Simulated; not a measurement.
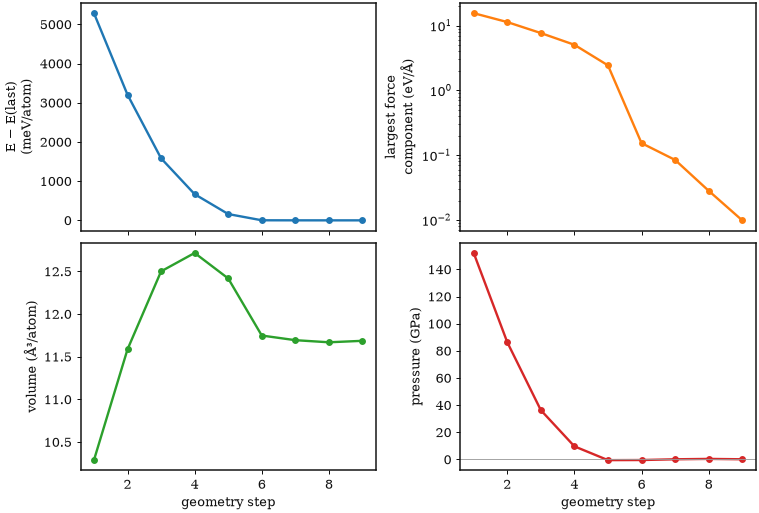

History of a geometry optimisation. HfB$_{2}$ (P4_2/nmc, 6 atoms in the cell); DFT PBE, scalar-relativistic, plane waves, PAW; cutoff 420 eV, 6×6×2 k-mesh, Gaussian smearing of 0.1 eV. Atoms and cell relax. A closing SCF on a freshly chosen basis isn't drawn.

The optimisation met its thresholds at geometry 9, counting the start as the first. The energy fell by about 5300 meV/atom from the first step to the last. The largest force component goes from about 16 eV/Å at the start to 0.01 eV/Å at the end. The volume grows from 10.3 to 11.7 Å³ per atom (+14 %), overshooting to 12.7 at step 4, as the pressure goes from 150 GPa to 0.16 GPa.

The PBE cell relaxation behind this (6 atoms in its input) needed 86 s on one thread (processor not recorded). The program was a development build.
